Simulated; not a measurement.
Input file:

```
crystal:
  lattice:
    - [8.515, 0.0, 0.0]
    - [-4.2575, 7.3742063132, 0.0]
    - [0.0, 0.0, 5.192]
  atoms:
    - { symbol: Ba, position: [0.432010175, 0.0, 0.0] }
    - { symbol: Ba, position: [0.0, 0.432010175, 0.0] }
    - { symbol: Ba, position: [0.567989825, 0.567989825, 0.0] }
    - { symbol: Ta, position: [0.0, 0.0, 0.0] }
    - { symbol: Ga, position: [0.7456303988, 0.0, 0.5] }
    - { symbol: Ga, position: [0.0, 0.7456303988, 0.5] }
    - { symbol: Ga, position: [0.2543696012, 0.2543696012, 0.5] }
    - { symbol: Si, position: [0.3333333333, 0.6666666667, 0.477890198] }
    - { symbol: Si, position: [0.6666666667, 0.3333333333, 0.522109802] }
    - { symbol: O, position: [0.3333333333, 0.6666666667, 0.7866814435] }
    - { symbol: O, position: [0.6666666667, 0.3333333333, 0.2133185565] }
    - { symbol: O, position: [0.4735689118, 0.2979667022, 0.6516391231] }
    - { symbol: O, position: [0.7020332978, 0.1756022095, 0.6516391231] }
    - { symbol: O, position: [0.8243977905, 0.5264310882, 0.6516391231] }
    - { symbol: O, position: [0.2979667022, 0.4735689118, 0.3483608769] }
    - { symbol: O, position: [0.1756022095, 0.7020332978, 0.3483608769] }
    - { symbol: O, position: [0.5264310882, 0.8243977905, 0.3483608769] }
    - { symbol: O, position: [0.2186292229, 0.1037450069, 0.226052224] }
    - { symbol: O, position: [0.8962549931, 0.1148842161, 0.226052224] }
    - { symbol: O, position: [0.8851157839, 0.7813707771, 0.226052224] }
    - { symbol: O, position: [0.1037450069, 0.2186292229, 0.773947776] }
    - { symbol: O, position: [0.1148842161, 0.8962549931, 0.773947776] }
    - { symbol: O, position: [0.7813707771, 0.8851157839, 0.773947776] }
kpoints:
  mp_grid: { grid: [4, 4, 5] }
scf:
  occupations: { method: fermi_dirac, width: 0.02 }
hamiltonian:
  xc: pbe
  pseudopotentials: { kind: paw_fr }
output:
  forces: true
  stress: true
  populations: true
  efg:
    quadrupole_moments_barn: { Ba: 0.236, Ta: 3.17, Ga: 0.107, O: -0.02558 }
    contact_densities: true
  write_density: true
  write_potential: true
  elf: true
  volumetric_format: npy
magnetization:
  noncollinear: true
  spin_orbit: true
```

Launched as:

```sh
dft run input.yaml --threads 2 --pin off --max-ram 5120MiB --backend cpu --events-out ev --progress --plain --runs-dir out
```

Below, planes, directions and counts refer to the conventional cell (a = 8.51 Å, b = 8.51 Å, c = 5.19 Å, α = 90.00°, β = 90.00°, γ = 120.00°).

Space group P321; computed pressure about 3 GPa in this cell.

Level of theory: DFT, PBE, plane-wave PAW, default files, with spin-orbit coupling.

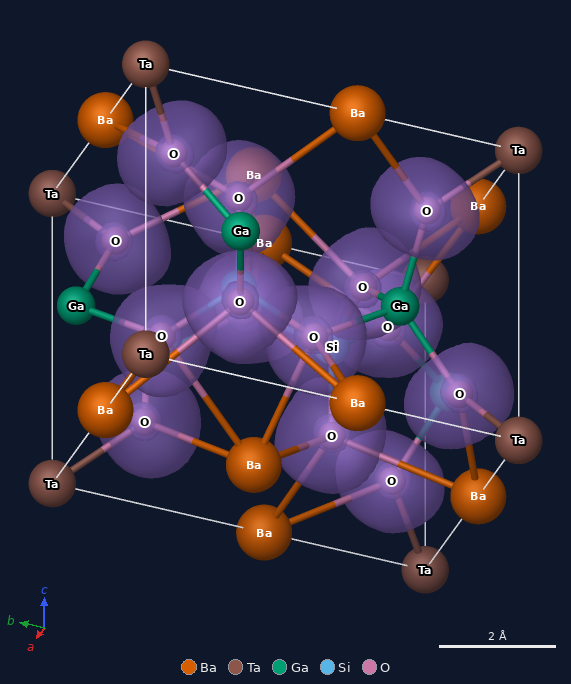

Ba3TaGa3Si2O14. Isosurface of the electron localisation function at 0.65 (purple), seen at an oblique angle. Core shells and regions of very low density are left out. Sticks mark near contacts.

Question: What do the ELF domains correspond to?

Answer: At this value the surface marks out eight regions on O in which the atom's valence shell and bonds are merged and six regions wrapped around O (the valence shell of each), counted in one cell of 23 atoms. Regions shared between cells count once. Profiles from the grid: Si–O (1.60 Å): the ELF peaks at about 0.85 between the atoms (a short, strongly polar bond). Ga–O (1.84 Å): the ELF peaks at about 0.80 in the valence shell of O, 0.6 Å from its nucleus, and is about 0.40 at the midpoint.

Cost: the run behind this (23 atoms in its input) took 13 min of wall time on 2 threads of Arm Neoverse V2, with a peak memory of 3.8 GiB. The host was shared, and the program was a development build.
